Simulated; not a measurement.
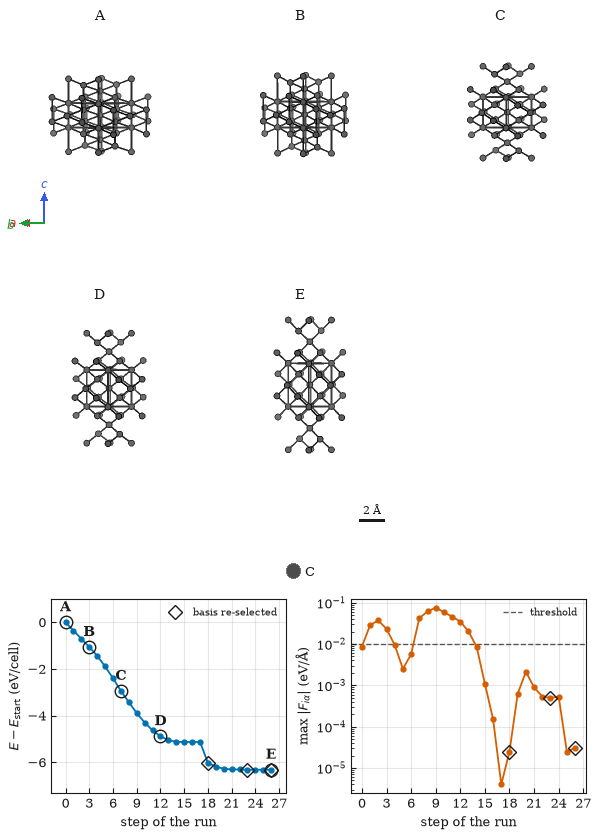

Frames of a relaxation of a crystal of C (a generated structure, set up in I4_1/amd), marked on the history of the run. The picture is a ball-and-stick view of the conventional cell (2 times the calculation's cell), seen from a free direction. Lengths and directions refer to the drawn axes.

Phase: beta-Sn type.

All numbers below come from DFT, BLYP, plane waves (420 eV) with PAW, scalar-relativistic. Settings: plane-wave cutoff 420 eV; k-point mesh 17 × 17 × 12; occupations fermi dirac; smearing width 0.1 eV; no spin polarisation; cell and atoms relaxed; force threshold 0.01 eV/Å; at most 60 steps.

> What happens along the run?

No atom moves by more than 0.005 Å relative to the cell. The drawn cell changes as follows: a = b 3.706 → 2.544 Å (−31.4 %), c 2.023 → 3.597 Å (+77.8 %); the volume changes by −16.2 %. Near-neighbour distances that change, for instance: C–C 2.023 → 3.597 Å, C–C 1.921 → 1.558 Å. Among the angles between lasting bonds that change: C–C–C 149.5° → 109.5°, C–C–C 94.0° → 109.5°. The space group (tolerance 0.01 Å) goes from I4_1/amd (No. 141) to Fd-3m (No. 227). Over 23 accepted moves (26 points after the start) the energy falls by 6.314 eV per cell of the calculation. The largest force component goes from 0.0087 to under 0.0001 eV/Å. Pressure: −32.49 GPa at the start and 0.01 GPa at the end. At 3 points the geometry stayed and the basis and grid were re-selected for the new cell (energy shift of 0.898 eV per cell of the calculation at most each time). The run took about 2.5 core-minutes on a shared host. Energy changes below include the shifts from bases selected anew. From step 0 to 3: volume −22.1 %, energy −1.062 eV per cell of the calculation. From step 3 to 7: volume −4.3 %, energy −1.878 eV per cell of the calculation. From step 7 to 12: volume +2.2 %, energy −1.941 eV per cell of the calculation. From step 12 to 26: volume +10.0 %, energy −1.433 eV per cell of the calculation.

```
step  E − E(0), meV/atom  largest force component, eV/Å  pressure, GPa  volume, Å³/atom                      note
   0                0.00                         0.0087         -32.49            6.947                          
   1             -176.07                         0.0288         -22.28            6.343                          
   2             -354.50                         0.0371          -1.62            5.802                          
   3             -530.87                         0.0232          26.62            5.410                          
   4             -715.93                         0.0094          31.93            5.373                          
   5             -945.27                         0.0025          37.23            5.334                          
   6            -1198.36                         0.0057          42.42            5.287                          
   7            -1470.12                         0.0422          53.53            5.176                          
   8            -1710.12                         0.0614          46.02            5.230                          
   9            -1944.73                         0.0761          46.06            5.206                          
  10            -2145.87                         0.0588          40.28            5.229                          
  11            -2313.55                         0.0460          33.93            5.252                          
  12            -2440.51                         0.0350          25.75            5.289                          
  13            -2522.91                         0.0203          15.74            5.343                          
  14            -2559.39                         0.0085           3.38            5.425                          
  15            -2561.79                         0.0011          -0.13            5.447                          
  16            -2561.80                         0.0002          -0.04            5.446                          
  17            -2561.80                         0.0000           0.00            5.445                          
  18            -3010.65                         0.0000          30.86            5.445  same geometry, new basis
  19            -3089.79                         0.0006          20.91            5.550                          
  20            -3136.16                         0.0021          10.39            5.671                          
  21            -3150.89                         0.0009           0.45            5.796                          
  22            -3150.86                         0.0005           0.01            5.802                          
  23            -3156.95                         0.0005           1.22            5.802  same geometry, new basis
  24            -3156.95                         0.0005           0.05            5.819                          
  25            -3156.94                         0.0000           0.00            5.820                          
  26            -3157.08                         0.0000           0.01            5.820  same geometry, new basis
```
